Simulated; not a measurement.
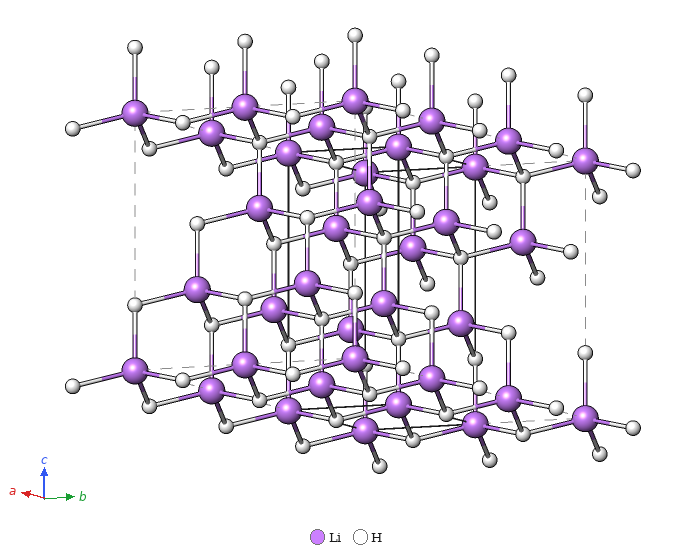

The figure gives a ball-and-stick picture of the atoms, viewed from a general direction. 3×2×1 cells are drawn; the solid outline is the conventional unit cell. A few atoms beyond the faces are included.

LiH, space group R3m (No. 160), a = 3.03 Å, b = 3.03 Å, c = 7.13 Å, α = 90.00°, β = 90.00°, γ = 120.00°.

Calculation details: DFT, HSE06, plane waves, PAW; a kinetic-energy cutoff of 420 eV, k-points about 0.32 Å⁻¹ apart, no spin polarisation.

Is it conducting or gapped at this level?

An insulator at this level, with a gap of 5.26 eV, indirect; the smallest direct gap is 6.36 eV.

Which way would the volume go on relaxing?

The computed pressure is 0.8 GPa (compressed: it would expand).

The structure comes from a structure type filled with these elements by a generator (whether the compound takes this form wasn't checked). The cell was then strained or its atoms displaced on purpose. It went into a calculation with the program.

Timing: the HSE06 single point behind this (2 atoms in its input) needed 11 s of wall time on 4 threads of Arm Neoverse V2, with a peak memory of 0.69 GiB. The host was shared with other jobs. The program was a development build.
